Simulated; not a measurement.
**Single-point calculation of WSe2**

WSe2 (Ibam, 6 atoms in the cell), computed with DFT, r2SCAN+rVV10, plane waves, PAW, no spin polarisation.

The structure was built on a prototype by a generator. The geometry comes from this level: r2scan-rvv10.

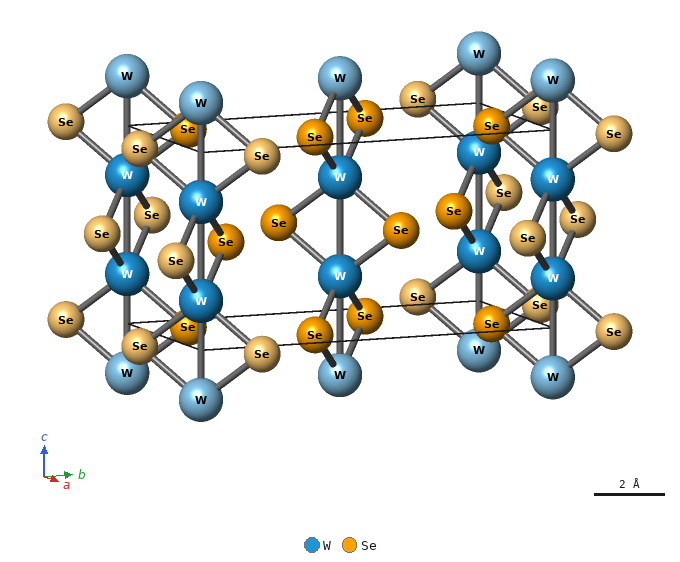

The structure as given in the input (ball-and-stick view of the cell 2 times as large as that of the calculation, set on its symmetry axes, seen slightly off an axis; neighbours outside the cell are drawn fainter).

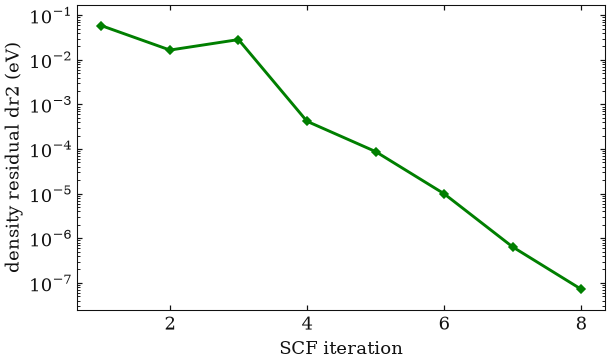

Convergence of the self-consistent field: density residual dr2 against the SCF iteration. The residual falls almost steadily, with no more than small rises.

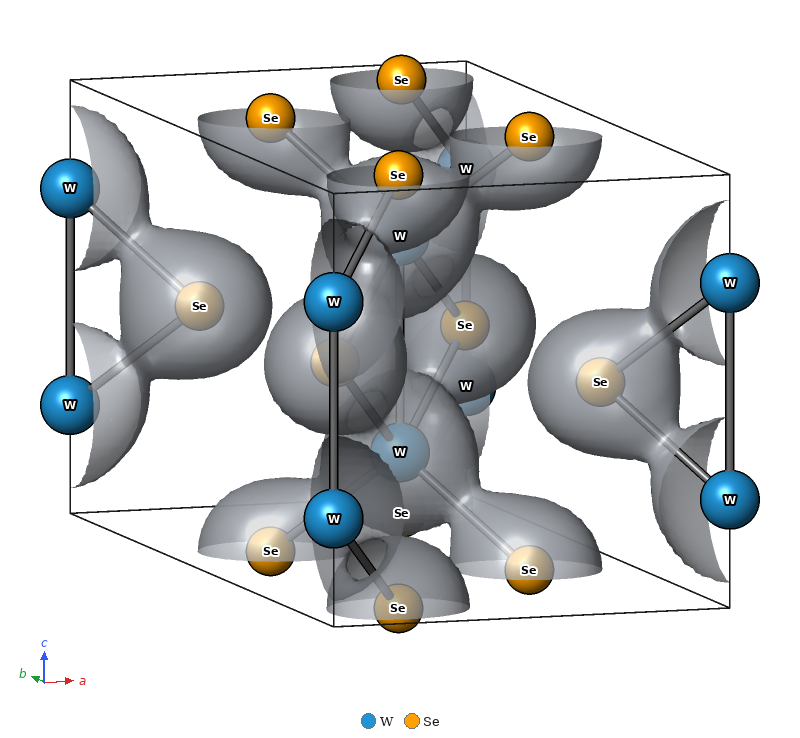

Isosurface of the valence charge density (pseudo) at 0.6 e/Å³ (grey), seen slightly off an axis. Sticks mark near contacts. The outline is the cell set on symmetry axes. At this value the density is joined into chains; it holds about 80 % of the electrons treated as valence (semicore included). It is pinched off along the W–W (2.89 Å) contacts. On the grid the lowest density along these lines, outside the cores, is 0.69 e/Å³ (W–Se, 2.40 Å) and 0.4 e/Å³ (W–W, 2.89 Å). The plotted fields are those of the smooth pseudo-waves, so they aren't physical inside the PAW spheres.

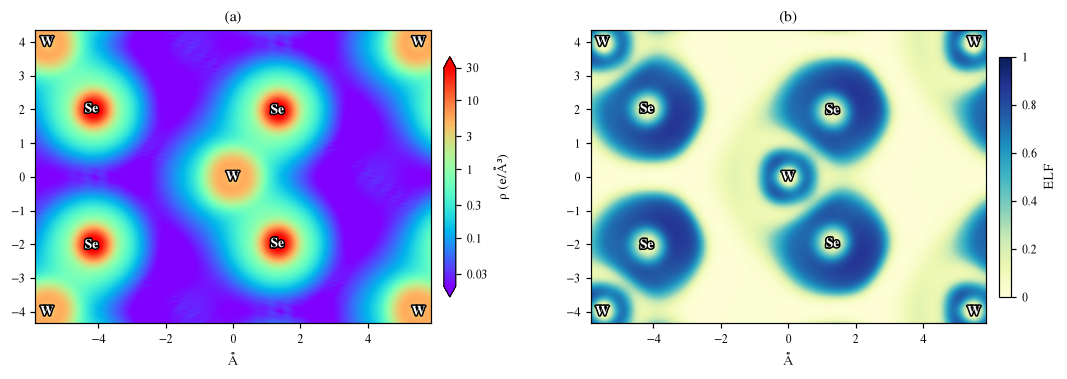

(a) valence charge density (pseudo); (b) electron localisation function on the (101̄) plane of the conventional cell. W–Se (2.40 Å): ρ at the midpoint is about 0.69 e/Å³; the ELF is about 0.50 at the midpoint. Away from the nuclei the density in this plane falls to 0.01 e/Å³ at its lowest. The strong features right at W lie inside the PAW spheres (semicore, d or f shells) and say nothing about bonding.

The input that produced these results follows, with the program's output.

Input file
```yaml
crystal:
  lattice:
    - [-2.7598322624, 5.5134048296, 2.8930624344]
    - [2.7598322624, -5.5134048296, 2.8930624344]
    - [2.7598322624, 5.5134048296, -2.8930624344]
  atoms:
    - { symbol: W, position: [0.75, 0.75, 0.0] }
    - { symbol: W, position: [0.25, 0.25, 0.0] }
    - { symbol: Se, position: [0.8775381592, 0.7548670841, 0.6324052433] }
    - { symbol: Se, position: [0.1224618408, 0.2451329159, 0.3675947567] }
    - { symbol: Se, position: [0.6224618408, 0.2548670841, 0.8773289248] }
    - { symbol: Se, position: [0.3775381592, 0.7451329159, 0.1226710752] }
kpoints:
  mp_grid: { grid: [8, 8, 8] }
  band_path:
    path:
      - [0.0, 0.0, 0.0]
      - [0.5, -0.5, 0.5]
      - [0.3126420005, -0.3126420005, 0.6873579995]
      - [-0.3126420005, 0.3126420005, 0.3126420005]
      - [0.3188360365, 0.3188360365, -0.3188360365]
      - [0.6811639635, -0.3188360365, 0.3188360365]
      - [0.0, 0.5, 0.0]
      - [0.25, 0.25, 0.25]
      - [0.5, 0.0, 0.0]
    npoints: 1
hamiltonian:
  xc: r2scan
  dispersion: rvv10
scf:
  occupations: { method: fermi_dirac, width: 0.03 }
  n_extra_bands: 5
output:
  forces: true
  stress: true
  eigenvalues: true
  write_density: true
  write_potential: true
  elf: true
  volumetric_format: npy
```

Command:
```bash
dft run input.yaml --threads 2 --pin off --max-ram 2211MiB --backend cpu --events-out ev --progress --plain --runs-dir out
```

Output
```
scf.n_extra_bands = 5 over 46 filled bands (N_el = 92.0): the run solves 51 bands
Engine: dft, x86_64-unknown-linux-gnu
Pseudopotentials: kind: paw
Pseudopotential: W, paw, valence charge 14, recommended cutoff 500 eV (meta_gga), W.paw
Pseudopotential: Se, paw, valence charge 16, recommended cutoff 500 eV (meta_gga), Se.paw
Functional definition: r2SCAN+rVV10
  parameter k0 = 0.174
  parameter k1 = 0.065
  parameter a1 = 4.9479
  exchange = r2scan_x(k0 = k0, k1 = k1, a1 = a1)
  correlation = r2scan_c + rvv10(11.95, 0.0093)
Crystal: 6 atoms, lattice volume = 176.084 Å³
Basis set: ecut = 500 eV, 4501 PW (Γ), exchange–correlation on 240×240×240 points (64 copies of the dense FFT grid, shifted against one another)
Bands: 51, of which v1, the nominal top of the filled ones, is band 46 counted from 1 (45 counted from 0)
Symmetry: 8 space group operations
Space group: Ibam (ITA 72), of the structure as read, at distance tolerance 5.6e-5 Å
k-points: 95 of 512
Non-local potential: W, projectors of the file, l = 0: 3, l = 1: 2, l = 2: 2, l = 3: 1
Non-local potential: Se, projectors of the file, l = 0: 2, l = 1: 2, l = 2: 3, l = 3: 1
PAW form: soft (Blöchl's): semilocal exchange-correlation on the pseudo side does not see the compensation charge
rVV10 density: all electrons in the spheres
PAW frozen core: W, regenerated for the run's functional (the file was generated under x = pbe(κ = 0.804, μ = 0.2195149727645171), c = pbe(β = 0.06672455060314922))
PAW frozen core: Se, regenerated for the run's functional (the file was generated under x = pbe(κ = 0.804, μ = 0.2195149727645171), c = pbe(β = 0.06672455060314922))
PAW one-centre angular grid: W, 590 points (default); XC on 160 Gauss nodes
PAW one-centre angular grid: Se, 590 points (default); XC on 160 Gauss nodes
Initial density: superposition of atomic densities (neutral atoms: chi_scale 0, normalization atom), corrected by the library's trained network
Initial wavefunctions: pseudopotential atomic-orbital guess
Functional: x = r2scan, c = r2scan + rvv10(b = 11.95, C = 0.0093); τ floored in thin density (d = 2e-4 eV/Å³)
SCF iter   1: F=—  HF=-42697.033788 eV  |F-HF|=—  |Δ(HF+E_count)|=         —  Δρ=9.09e-3  dr2=5.85e-2  dr2_τ=1.24e-1  ethr=1.77e-3  ⟨swp⟩=6.0  Hψ=17108  notcnv=0
preconditioner: auto → LDOS  [metal: Δε(μ)=0.032 eV  Ē_g=7.229 eV  σ=0.030 eV  W_gap=0.25  n_scr=36 (ndim 8)  ℏωp=16.8 eV  f_vac=0.142  D(μ)=4.91/eV (n_scr^D=32)  β→1.0]
SCF iter   2: F=—  HF=-42697.134491 eV  |F-HF|=—  |Δ(HF+E_count)|=   1.01e-1  Δρ=3.15e-3  dr2=1.66e-2  dr2_τ=7.95e-4  ethr=6.36e-5  ⟨swp⟩=2.9  Hψ=10631  notcnv=0  defer=26
SCF iter   3: F=—  HF=-42697.138044 eV  |F-HF|=—  |Δ(HF+E_count)|=   3.55e-3  Δρ=2.59e-3  dr2=2.85e-2  dr2_τ=1.20e-3  ethr=1.81e-5  ⟨swp⟩=2.3  Hψ=9477  notcnv=0  defer=26
SCF iter   4: F=—  HF=-42697.134104 eV  |F-HF|=—  |Δ(HF+E_count)|=   3.94e-3  Δρ=6.43e-4  dr2=4.19e-4  dr2_τ=2.27e-4  ethr=1.81e-5  ⟨swp⟩=2.1  Hψ=6604  notcnv=0  defer=26
SCF iter   5: F=—  HF=-42697.134252 eV  |F-HF|=—  |Δ(HF+E_count)|=   1.48e-4  Δρ=2.16e-4  dr2=8.79e-5  dr2_τ=2.76e-6  ethr=4.56e-7  ⟨swp⟩=2.0  Hψ=9008  notcnv=0  defer=26
SCF iter   6: F=—  HF=-42697.134261 eV  |F-HF|=—  |Δ(HF+E_count)|=   9.04e-6  Δρ=7.10e-5  dr2=9.96e-6  dr2_τ=4.01e-7  ethr=9.56e-8  ⟨swp⟩=3.0  Hψ=9362  notcnv=0  defer=26
SCF iter   7: F=—  HF=-42697.134262 eV  |F-HF|=—  |Δ(HF+E_count)|=   1.49e-6  Δρ=1.82e-5  dr2=6.40e-7  dr2_τ=2.53e-8  ethr=1.08e-8  ⟨swp⟩=2.0  Hψ=9008  notcnv=0  defer=26
SCF iter   8: F=-42697.134263 eV  HF=-42697.134263 eV  |F-HF|=1.16e-8  |Δ(HF+E_count)|=   6.43e-7  Δρ=5.31e-6  dr2=7.20e-8  dr2_τ=2.91e-9  ethr=1.09e-10  ⟨swp⟩=11.0  Hψ=34624  notcnv=0
SCF 1 converged in 8 iterations: F = -42697.134263 eV  dr2 = 7.20e-8
  greatest PAW one-centre occupation: 1.000 electrons in one spin orbital (limit 2), on the Se atom at site 3 (counted from 0), in its partial waves of l = 2
NSCF: frozen V_eff on 9 k-points
SCF converged after 8 iterations
Free energy (F): -42697.134263 eV
Harris-Foulkes:  -42697.134263 eV  (|F-HF|=1.16e-8)
Internal energy: -42697.127561 eV  (E = F + TS)
E sigma→0 (E₀):  -42697.130912 eV
Entropy (-TS):   -0.006702 eV (-1.117 meV/atom)
Fermi energy:    7.077645 eV
--- Per-component energies (eV) ---
  E_band       = -2259.252893
  E_kinetic    = 1371.783363
  E_local      = -14128.643329  (includes V_loc(G=0)·N_el)
  E_nonlocal   = -2374.444579
  E_hartree    = 6600.241336
  E_xc         = -875.628422
  E_vxc        = -934.679479  (∫ρ·V_xc dr)
  E_paw        = -24888.283780  (= ΣΔE_a)
  E_vpaw       = 558.304325  (= ΣTr[D̂ρ^β])
  E_aug_tail   = -0.000883  (compensation charges beyond the density's cutoff)
  E_vtau       = 47.933226  (kinetic-family band-sum trace: ∫τ·v_τ [+ j·A + Jᵃ·Aᵃ] dr)
  E_ewald      = -8393.916288
  E_core_change = -8.234979  (= ΣΔE_core)
  E_smearing   = -0.006702  (= −TS)
  E_closure    = -0.000000  (closes the sum)
  Σ components = -42697.134263   (vs F -42697.134263, Δ=0.00e0)
--- Forces (eV/Å), atoms counted from 1 ---
  atom   1  W      0.00000000     0.00000000     0.00000000
  atom   2  W     -0.00000000     0.00000000     0.00000000
  atom   3  Se    -0.00077863     0.00478825     0.00000000
  atom   4  Se     0.00077863    -0.00478825     0.00000000
  atom   5  Se    -0.00077863    -0.00478825    -0.00000000
  atom   6  Se     0.00077863     0.00478825    -0.00000000
  max |Σ_I F_I| component: 3.47e-18 eV/Å
--- Stress (GPa, compression-positive) ---
       -0.012079       0.000000       0.000000
        0.000000      -0.026273       0.000000
        0.000000       0.000000      -0.014335
  P = ⅓ Tr σ = -0.0176 GPa (-0.176 kbar)
--- Band table (eV; the first three rows and the last of 95) ---
  k-point 0: bands = ["-68.8308", "-68.7964", "-41.4112", "-41.4108", "-41.4106", "-41.4090", "-41.3983", "-41.3983", "-41.3982", "-41.3978", "-41.3871", "-41.3870", "-41.3868", "-41.3867", "-41.3788", "-41.3786", "-41.3779", "-41.3732", "-41.3604", "-41.3587", "-41.3584", "-41.3584", "-32.7449", "-32.5388", "-32.5358", "-32.4555", "-32.4525", "-32.1255", "-7.2248", "-6.1492", "-6.1137", "-6.0667", "1.2438", "2.3929", "2.8193", "3.0949", "3.3070", "3.4789", "3.7696", "4.2809", "4.4039", "4.5709", "4.8751", "5.2453", "6.1000", "7.0000", "7.0945", "8.8249", "9.3431", "9.4540", "9.4863"]
  k-point 1: bands = ["-68.8308", "-68.7964", "-41.4112", "-41.4108", "-41.4106", "-41.4090", "-41.3983", "-41.3982", "-41.3982", "-41.3978", "-41.3871", "-41.3870", "-41.3868", "-41.3867", "-41.3787", "-41.3786", "-41.3779", "-41.3732", "-41.3604", "-41.3587", "-41.3584", "-41.3584", "-32.7449", "-32.5388", "-32.5359", "-32.4555", "-32.4525", "-32.1255", "-7.1876", "-6.1699", "-6.1322", "-6.0713", "1.2661", "2.4115", "2.8058", "3.1050", "3.2595", "3.3797", "3.9117", "4.0618", "4.3420", "4.6062", "4.8836", "5.4682", "6.0947", "6.9634", "7.1189", "8.8616", "9.2768", "9.4870", "9.5041"]
  k-point 2: bands = ["-68.8308", "-68.7964", "-41.4111", "-41.4108", "-41.4107", "-41.4089", "-41.3983", "-41.3982", "-41.3982", "-41.3979", "-41.3870", "-41.3870", "-41.3869", "-41.3867", "-41.3787", "-41.3786", "-41.3779", "-41.3732", "-41.3604", "-41.3587", "-41.3584", "-41.3584", "-32.7449", "-32.5388", "-32.5359", "-32.4555", "-32.4525", "-32.1255", "-7.0857", "-6.2354", "-6.1687", "-6.0873", "1.3363", "2.4613", "2.7597", "2.8823", "3.2636", "3.3619", "3.8710", "4.0561", "4.2700", "4.5482", "4.9355", "5.7747", "6.0493", "6.9379", "7.1759", "8.9458", "9.1623", "9.4496", "9.6479"]
  k-point 94: bands = ["-68.8308", "-68.7964", "-41.4110", "-41.4107", "-41.4106", "-41.4092", "-41.3984", "-41.3982", "-41.3981", "-41.3979", "-41.3871", "-41.3870", "-41.3869", "-41.3866", "-41.3787", "-41.3785", "-41.3779", "-41.3733", "-41.3604", "-41.3587", "-41.3584", "-41.3584", "-32.7449", "-32.5388", "-32.5359", "-32.4555", "-32.4525", "-32.1255", "-6.9679", "-6.4164", "-6.1136", "-6.0978", "1.4544", "1.9886", "2.2008", "2.9868", "3.0586", "3.2859", "4.3239", "4.4030", "4.6467", "5.2779", "5.3485", "5.5678", "5.8751", "6.9226", "7.0617", "9.1038", "9.1276", "9.3501", "9.5652"]
```

File rho_z.tsv
```
# z_ang	rho[e/angstrom^3]
# format = dft-planar-average/11
# lattice	-2.759832262	5.513404830	2.893062434
# lattice	2.759832262	-5.513404830	2.893062434
# lattice	2.759832262	5.513404830	-2.893062434
# sites	6
# site	74	0.000000000	0.000000000	4.339593652
# site	74	0.000000000	0.000000000	1.446531217
# site	34	1.406780803	4.163041421	2.893062434
# site	34	1.353051460	1.350363409	0.000000000
# site	34	1.406780803	6.863768238	0.000000000
# site	34	1.353051460	-1.350363409	2.893062434
0.000000	7.940290e-1
0.113510	7.990525e-1
0.227020	8.142280e-1
0.340529	8.389565e-1
0.454039	8.696798e-1
0.567549	8.973362e-1
0.681059	9.066868e-1
0.794569	8.809056e-1
0.908078	8.113394e-1
1.021588	7.050851e-1
1.135098	5.825525e-1
1.248608	4.666905e-1
1.362118	3.731167e-1
1.475628	3.073618e-1
1.589137	2.681862e-1
1.702647	2.527452e-1
1.816157	2.601068e-1
1.929667	2.914445e-1
2.043177	3.471503e-1
2.156686	4.222770e-1
2.270196	5.026923e-1
2.383706	5.659155e-1
2.497216	5.894891e-1
2.610726	5.631416e-1
2.724235	4.951955e-1
2.837745	4.073759e-1
2.951255	3.225284e-1
3.064765	2.550597e-1
3.178275	2.093462e-1
3.291784	1.838126e-1
3.405294	1.756956e-1
3.518804	1.838126e-1
3.632314	2.093462e-1
3.745824	2.550597e-1
3.859334	3.225284e-1
3.972843	4.073759e-1
4.086353	4.951955e-1
4.199863	5.631416e-1
4.313373	5.894891e-1
4.426883	5.659155e-1
4.540392	5.026923e-1
4.653902	4.222770e-1
4.767412	3.471503e-1
4.880922	2.914445e-1
4.994432	2.601068e-1
5.107941	2.527452e-1
5.221451	2.681862e-1
5.334961	3.073618e-1
5.448471	3.731167e-1
5.561981	4.666905e-1
5.675491	5.825525e-1
5.789000	7.050851e-1
5.902510	8.113394e-1
6.016020	8.809056e-1
6.129530	9.066868e-1
6.243040	8.973362e-1
6.356549	8.696798e-1
6.470059	8.389565e-1
6.583569	8.142280e-1
6.697079	7.990525e-1
```

Results in brief

- outcome: converged
- space group (tolerance 0.01 Å): Ibam (72)
- electrons treated: 92
- free energy: −42697.1343 eV
- Fermi energy: 7.078 eV
- band gap: 0.04 eV
- pressure: −0.02 GPa
- largest force (length of the vector): 0.005 eV/Å
- hardware: 2 threads of Intel Xeon @ 2.70GHz, 189 GiB of memory available, shared host
- wall time: 88 s (CPU time 2.9 min)
- peak memory: 1.9 GiB

Remarks

Spin–orbit coupling is left out, which matters for W.
